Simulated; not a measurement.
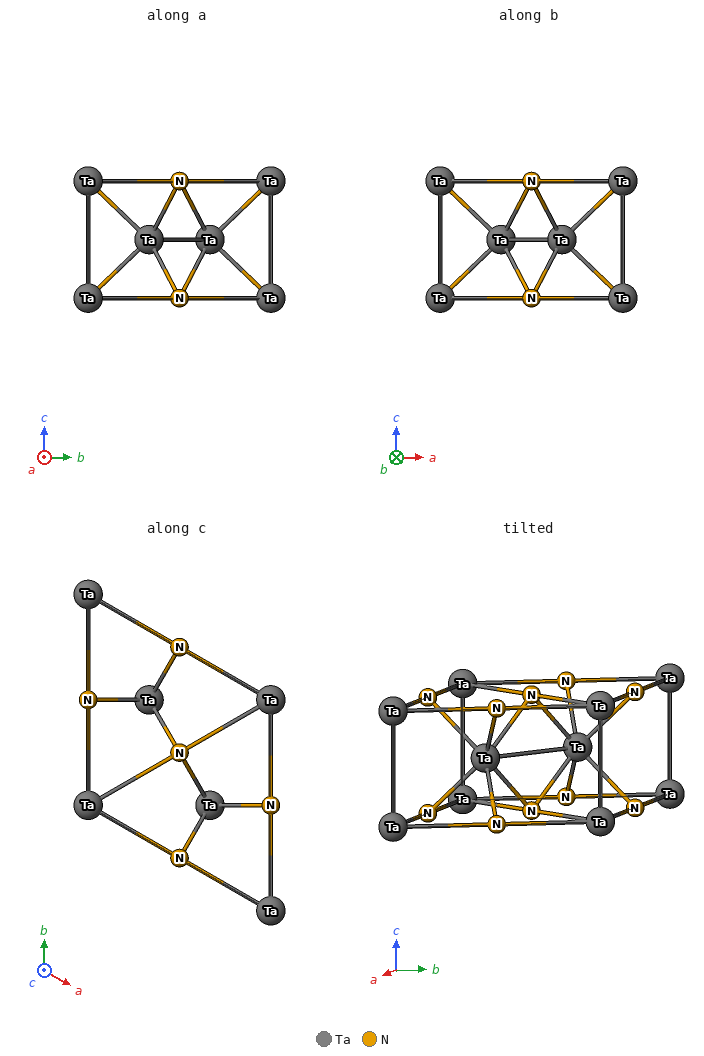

Crystal structure, ball-and-stick style, seen along the a axis, along the b axis, along the c axis and slightly off an axis. Lines trace the edges of the conventional unit cell.

Lattice parameters: a = 5.2639 Å, b = 5.2639 Å, c = 2.9218 Å, α = 90.000°, β = 90.000°, γ = 120.000°.

### Reconstruct the structure as a CIF with its space group and independent sites.

```cif
data_structure
_symmetry_space_group_name_H-M 'P 6/m m m'
_symmetry_Int_Tables_number 191
_cell_length_a 5.2639
_cell_length_b 5.2639
_cell_length_c 2.9218
_cell_angle_alpha 90.000
_cell_angle_beta 90.000
_cell_angle_gamma 120.000
_cell_volume 70.11
loop_
_atom_site_label
_atom_site_type_symbol
_atom_site_symmetry_multiplicity
_atom_site_Wyckoff_symbol
_atom_site_fract_x
_atom_site_fract_y
_atom_site_fract_z
_atom_site_occupancy
Ta1 Ta 1 a 0.0000 0.0000 0.0000 1
Ta2 Ta 2 d 0.3333 0.6667 0.5000 1
N1 N 3 f 0.5000 0.0000 0.0000 1
```

The structure was taken from a structure as deposited in the Crystallography Open Database. Earlier steps of the study, as a rule a relaxation of our own, may have changed the cell and positions, so they can lie some per cent off the listed ones. It was the input of a calculation with the program.

Run time: the PBE single point behind this (12 atoms in its input) took 51 s on one thread of Intel Xeon at 2.5 GHz (Skylake/Cascade Lake), with a peak memory of 0.59 GiB. Command: `dft run input.yaml --threads 1 --pin off --max-ram 2560MiB --backend cpu --events-out ev --progress --plain --runs-dir out`. The host was shared, so the time is rough. The program was a development build.
